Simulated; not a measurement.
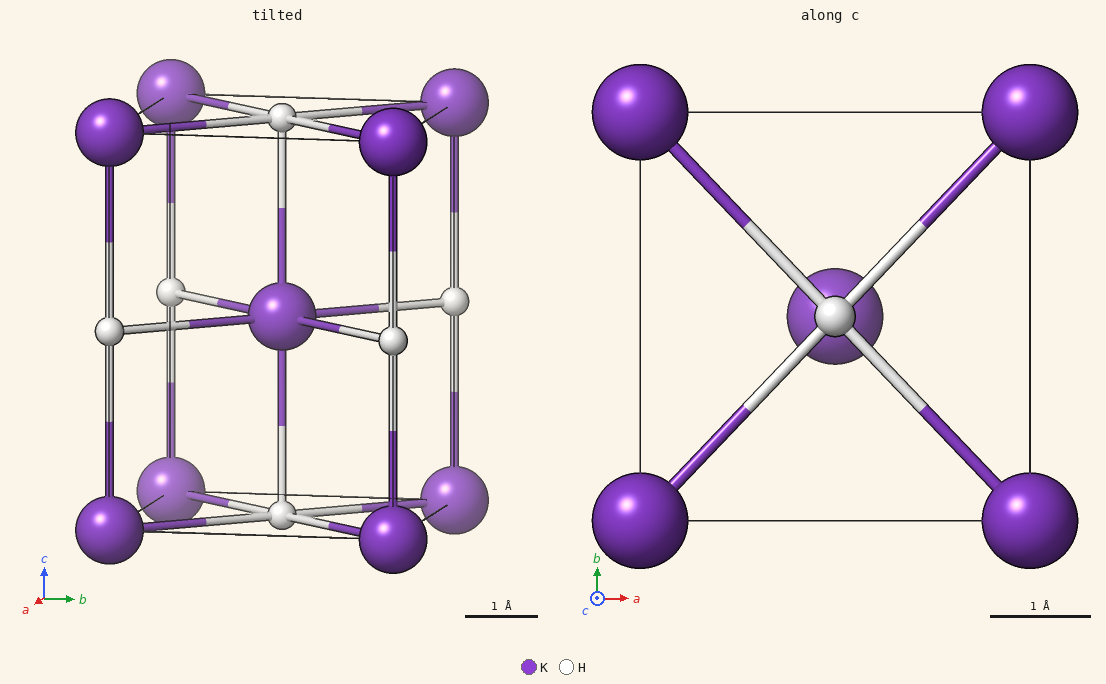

Crystal structure, ball-and-stick style, seen slightly off an axis and along the c axis. Lines trace the edges of the conventional unit cell.

KH, space group Immm (No. 71), a = 3.908 Å, b = 4.094 Å, c = 5.658 Å, α = 90.00°, β = 90.00°, γ = 90.00°. Starting structure: a structure type filled with these elements by a generator (whether the compound takes this form wasn't checked). The cell was then strained or its atoms displaced on purpose. It went into a calculation with the program.

This one geometry was computed with an electronic-structure code (DFT, plane waves, PAW) at three levels of theory: r2SCAN, PBE and HSE06. It was relaxed with r2SCAN and then strained.

Q: How does the band gap change with the level of theory?

A: PBE: a gap of 3.33 eV, indirect; r2SCAN: a gap of 3.78 eV, indirect; HSE06: a gap of 4.39 eV, indirect.

Q: Collect the results in a table.

A:
| level | cutoff (eV) | k-mesh of the run's cell | gap (eV) | pressure (GPa) |
| --- | --- | --- | --- | --- |
| r2SCAN | 500 | 8×8×8 | 3.78 | 0.0 |
| PBE | 420 | 8×8×8 | 3.33 | 0.3 |
| HSE06 | 420 | 6×6×6 | 4.39 | 0.1 |

Gaps are taken on the k-mesh, the band path or extra points of each run.

Wall times with 2 atoms in the input: PBE single point, 0.58 s; r2SCAN single point, 1.2 s; HSE06 single point, 12 s. They ran on 4 threads (processor not recorded). Launch command: `dft run input.yaml --threads 4 --pin off --max-ram 3686MiB --backend cpu --events-out ev --progress --plain --runs-dir out`. This isn't a like-for-like benchmark. The program was a development build.
